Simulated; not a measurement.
**Run report: Mo, geometry relaxation**

Mo (Pm-3m, 1 atom in the cell), computed with DFT, PBE, all-electron LAPW, scalar-relativistic, no spin polarisation.

It belongs to a series of runs on one base structure; here: sc relaxed under pressure, LAPW. Figures and captions count atoms from 1; the log counts them from 0 in places.

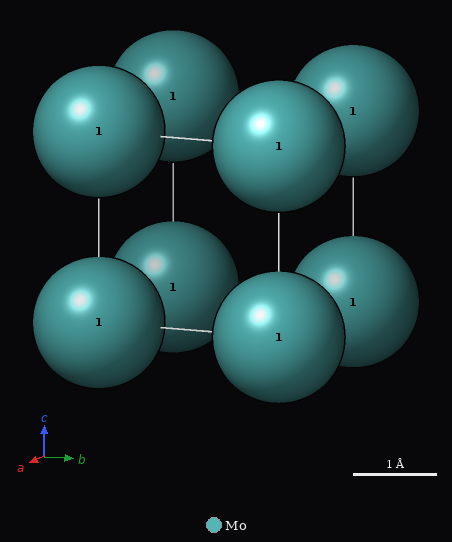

**Figure 1.** The input geometry (spheres-only view of the cell of the calculation, seen slightly off an axis; atoms are numbered from 1 in the order of the input).

**Results in brief**

- outcome: converged
- space group (tolerance 0.01 Å): Pm-3m (221)
- electrons in bands: 32
- free energy: −110175.6079 eV
- Fermi energy: 28.318 eV
- pressure: 99.95 GPa
- final volume: 13.15 Å³
- largest force (length of the vector) at the end: under 0.001 eV/Å
- final cell: a = 2.360 Å, b = 2.360 Å, c = 2.360 Å, α = 90.00°, β = 90.00°, γ = 90.00°
- hardware: 1 thread of Intel Xeon (Granite Rapids), 64 GiB of memory available, shared host
- wall time: 13 s
- peak memory: 0.43 GiB

The cell was relaxed to the target pressure of the input; what is minimised is then the enthalpy E + pV.

**Input**
```yaml
crystal:
  lattice:
    - [2.3602734651, 0.0, 0.0]
    - [0.0, 2.3602734651, 0.0]
    - [0.0, 0.0, 2.3602734651]
  atoms:
    - { symbol: Mo, position: [0.0, 0.0, 0.0] }
kpoints:
  mp_grid: { grid: [16, 16, 16] }
scf:
  occupations: { method: fermi_dirac, width: 0.08 }
hamiltonian:
  xc: pbe
  pseudopotentials: { kind: all_electron, lapw: { basis_error: 0.0005 } }
output:
  forces: true
  stress: true
  eigenvalues: true
relax:
  f_tol: 0.005
  max_steps: 12
  cell: { p_target: 100.0, stress_tol: 0.05 }
```

Launched with:
```bash
dft run input.yaml --threads 1 --pin off --max-ram 3584MiB --backend cpu --events-out ev --progress --plain --runs-dir out
```

**Output**
```
The last accepted step is kept in [file] (removed where the run ends without a failure and the disk answers)
LAPW: plane waves up to 10.037 Å⁻¹, error target 5.0e-4 eV per atom; small_component_spin mean_spin; Mo in spheres of 1.145 Å, 32 of its electrons in bands, Dirac shells [] (how accurate: hamiltonian.pseudopotentials.lapw.basis_error, Limitations)
Engine: dft, x86_64-unknown-linux-gnu
Pseudopotentials: kind: all_electron
Pseudopotential: Mo, LAPW, valence charge 32, lapw/all_electron/scalar/gaussian/Mo, Koelling and Harmon's equation, gaussian nucleus
Functional definition: PBE
  parameter kappa = 0.804
  parameter beta = 0.06672455060314922
  exchange = pbe_x(kappa = kappa, mu = beta*pi^2/3)
  correlation = pbe_c(beta = beta)
Crystal: 1 atoms, lattice volume = 13.149 Å³
Basis set: ecut = 383.8448919182228 eV, 251 PW (Γ), exchange–correlation at level 2
Bands: 20, of which v1, the nominal top of the filled ones, is band 16 counted from 1 (15 counted from 0)
Symmetry: 48 space group operations
Space group: Pm-3m (ITA 221), of the structure as read, at distance tolerance 2.4e-5 Å
k-points: 165 of 4096
Non-local potential: Mo, projectors of the file, none
Initial density: superposition of atomic densities (chi_scale 0.1, normalization cell)
Initial wavefunctions: plane waves of lowest kinetic energy (no species holds an atomic orbital)
Functional: x = pbe(κ = 0.804, μ = 0.2195149727645171), c = pbe(β = 0.06672455060314922)
iter 1 solved again at ethr=6.74e-4 eV; its pass at ethr=1.00e-1 eV (dr2=2.16e-1 eV) is discarded
SCF iter   1: F=—  HF=-110175.788346 eV  |F-HF|=—  |Δ(HF+E_count)|=         —  Δρ=5.39e-2  dr2=2.16e-1  ethr=6.74e-4  ⟨swp⟩=2.3  Hψ=21433  notcnv=0
preconditioner: auto → none  [metal: Δε(μ)=0.057 eV  Ē_g=9.870 eV  σ=0.080 eV  W_gap=0.17  n_scr=6 (ndim 8)  ℏωp=25.1 eV  f_vac=0.000  D(μ)=0.96/eV (n_scr^D=6)  sad-step TF]
SCF iter   2: F=—  HF=-110175.617303 eV  |F-HF|=—  |Δ(HF+E_count)|=   1.71e-1  Δρ=2.82e-2  dr2=5.85e-2  ethr=6.74e-4  ⟨swp⟩=2.0  Hψ=10223  notcnv=0  defer=1
iter 3 solved again at ethr=1.58e-5 eV; its pass at ethr=1.83e-4 eV (dr2=5.06e-3 eV) is discarded
SCF iter   3: F=—  HF=-110175.606739 eV  |F-HF|=—  |Δ(HF+E_count)|=   1.06e-2  Δρ=8.54e-3  dr2=5.05e-3  ethr=1.58e-5  ⟨swp⟩=2.0  Hψ=16383  notcnv=0
SCF iter   4: F=—  HF=-110175.607887 eV  |F-HF|=—  |Δ(HF+E_count)|=         —  Δρ=5.28e-4  dr2=1.40e-5  ethr=1.58e-5  ⟨swp⟩=2.0  Hψ=9613  notcnv=0
the basis was enlarged: its passes take 681.1 KiB over the memory plan, 1 of 1 planned eigensolver slots
SCF iter   5: F=—  HF=-110175.607861 eV  |F-HF|=—  |Δ(HF+E_count)|=   2.63e-5  Δρ=7.56e-5  dr2=2.75e-7  ethr=4.39e-8  ⟨swp⟩=3.0  Hψ=10143  notcnv=0
SCF iter   6: F=-110175.607861 eV  HF=-110175.607861 eV  |F-HF|=1.96e-9  |Δ(HF+E_count)|=   4.01e-7  Δρ=5.39e-6  dr2=3.68e-9  ethr=8.61e-10  ⟨swp⟩=3.0  Hψ=10004  notcnv=0
SCF 1 converged in 6 iterations: F = -110175.607861 eV  dr2 = 3.68e-9
relax step   1: F+E_penalty+E_count = -110175.60786128 eV  Δ(F+E_penalty+E_count) = +0.000e0 eV  max|allowed force component| = 0.000e0 eV/Å  Δτ_max = 0.0000 Å  P = +99.955 GPa  Ω = 13.149 Å³  (6 SCF iters, accepted)
Initial density: handed on by an earlier stage of this run
Initial wavefunctions: those handed on with the density
iter 1 solved again at ethr=1.48e-11 eV; its pass at ethr=1.00e-1 eV (dr2=4.75e-9 eV) is discarded
SCF iter   1: F=—  HF=-110175.607861 eV  |F-HF|=—  |Δ(HF+E_count)|=         —  Δρ=5.35e-6  dr2=3.92e-9  ethr=1.48e-11  ⟨swp⟩=6.4  Hψ=17917  notcnv=0
preconditioner: auto → none  [metal: Δε(μ)=0.003 eV  Ē_g=9.777 eV  σ=0.080 eV  W_gap=0.01  n_scr=6 (ndim 8)  ℏωp=25.1 eV  f_vac=0.000  D(μ)=0.91/eV (n_scr^D=6)]
iter 2 solved again at ethr=1.22e-12 eV; its pass at ethr=1.23e-11 eV (dr2=3.91e-10 eV) is discarded
SCF iter   2: F=-110175.607861 eV  HF=-110175.607861 eV  |F-HF|=1.02e-10  |Δ(HF+E_count)|=   1.21e-7  Δρ=1.78e-6  dr2=3.90e-10  ethr=4.14e-12 (applied; sched 1.22e-12)  ⟨swp⟩=2.0  Hψ=16257  notcnv=0
SCF 2 converged in 2 iterations: F = -110175.607861 eV  dr2 = 3.90e-10
relax step   2: F+E_penalty+E_count = -110175.60786128 eV  Δ(F+E_penalty+E_count) = -1.164e-9 eV  max|allowed force component| = 0.000e0 eV/Å  Δτ_max = 0.0000 Å  P = +99.954 GPa  Ω = 13.149 Å³  stress off target by 4.57e-2 GPa  SCF on the basis re-selected at this cell (its energy is not comparable with the rows above)  (2 SCF iters)
basis re-selected at this cell: Δ(F+E_penalty+E_count) = -1.164e-9 eV, ΔP = -0.001 GPa vs the last step (what re-selecting the basis moved, after the strain that the cell walked since its last selection, with what the two solves' SCF thresholds leave and, on support functions, any second-order correction that the steps lacked; it is no measure of the basis error at this ecutwfc). This SCF's stress stands 4.57e-2 GPa from its target on what of the cell is left free (relax.cell.stress_tol is 5.00e-2 GPa) and its largest allowed force component is 0.00e0 eV/Å (relax.f_tol is 5.00e-3 eV/Å): within both
SCF converged after 2 iterations
Free energy (F): -110175.607861 eV
Harris-Foulkes:  -110175.607861 eV  (|F-HF|=1.02e-10)
Internal energy: -110175.588582 eV  (E = F + TS)
E sigma→0 (E₀):  -110175.598221 eV
Entropy (-TS):   -0.019280 eV (-19.280 meV/atom)
Fermi energy:    28.317707 eV
--- Per-component energies (eV) ---
  E_band       = -4809.652161
  E_kinetic    = 114199.563594
  E_xc         = -3376.677655
  E_electrostatic = -220998.474520  (all electrons and nuclei)
  E_smearing   = -0.019280  (= −TS)
  E_closure    = 0.000000  (closes the sum)
  E_atoms      = -110166.923224  (free atoms, spherical and without spin; not in F)
  Σ components = -110175.607861   (vs F -110175.607861, Δ=0.00e0)
  Basis errors (estimates in eV, not in F): energy 1.9e-4 per atom: plane waves 1.6e-4 (9.3e-5 summed), levels above the bands 2.6e-71, relativity 9.8e-8, radial functions 2.2e-5, core shells 2.0e-12; eigenvalues (radial functions only) 5.5e-7; not estimated: angular momenta, meshes, grids; target (lapw.basis_error) 5.0e-4; muffin-tin radii Mo 1.145 Å
--- Forces (eV/Å), atoms counted from 1 ---
  atom   1  Mo     0.00000000     0.00000000    -0.00000000
  max |Σ_I F_I| component: 9.86e-32 eV/Å
--- Stress (GPa, compression-positive) ---
       99.954281      -0.000000       0.000000
       -0.000000      99.954281      -0.000000
        0.000000      -0.000000      99.954281
  P = ⅓ Tr σ = 99.9543 GPa (999.543 kbar)
--- Band table (eV; the first three rows and the last of 165) ---
  k-point 0: bands = ["-443.9898", "-346.6950", "-346.6950", "-346.6950", "-188.5729", "-188.5729", "-188.5729", "-188.5426", "-188.5426", "-33.2140", "-5.4717", "-5.4717", "-5.4717", "21.0781", "22.3507", "22.3507", "33.9639", "33.9639", "33.9639", "46.3580"]
  k-point 1: bands = ["-443.9898", "-346.6950", "-346.6950", "-346.6950", "-188.5729", "-188.5729", "-188.5729", "-188.5426", "-188.5426", "-33.1942", "-5.6149", "-5.4595", "-5.4595", "21.2358", "22.3939", "22.5800", "33.6806", "33.6806", "33.9834", "45.6596"]
  k-point 2: bands = ["-443.9898", "-346.6950", "-346.6950", "-346.6950", "-188.5729", "-188.5729", "-188.5729", "-188.5426", "-188.5426", "-33.1373", "-6.0122", "-5.4248", "-5.4248", "21.6091", "22.5192", "23.3163", "32.9476", "32.9476", "34.0392", "44.1090"]
  k-point 164: bands = ["-443.9898", "-346.6950", "-346.6950", "-346.6950", "-188.5730", "-188.5730", "-188.5730", "-188.5422", "-188.5422", "-31.6321", "-7.7315", "-7.7315", "-7.7315", "22.6559", "22.6559", "22.6559", "35.1451", "37.7229", "37.7229", "46.0353"]
--- Relaxed structure (1 steps of the walk, 1 accepted, 1 SCFs on fresh bases) ---
  F+E_penalty+E_count = -110175.60786128 eV   max|allowed force component| = 0.000e0 eV/Å   (the final SCF, on the basis selected at the relaxed cell)
  cell:  # Å, volume = 13.1488 Å³
    - [2.3602734651, 0.0, 0.0]
    - [0.0, 2.3602734651, 0.0]
    - [0.0, 0.0, 2.3602734651]
  atoms:
    - { symbol: Mo, position: [0.0, 0.0, 0.0] }
```

**Trajectory as extended XYZ (Å, eV, eV/Å), 2 frames, from step=1 to step=2**
```
1
Lattice="2.3603 0.0000 0.0000 0.0000 2.3603 0.0000 0.0000 0.0000 2.3603" Properties=species:S:1:pos:R:3:forces:R:3 step=1 energy=-110175.60786 pressure_GPa=99.95
Mo    0.0000    0.0000    0.0000    0.0000   0.0000   0.0000
1
Lattice="2.3603 0.0000 0.0000 0.0000 2.3603 0.0000 0.0000 0.0000 2.3603" Properties=species:S:1:pos:R:3:forces:R:3 step=2 energy=-110175.60786 pressure_GPa=99.95
Mo    0.0000    0.0000    0.0000    0.0000   0.0000   0.0000
```
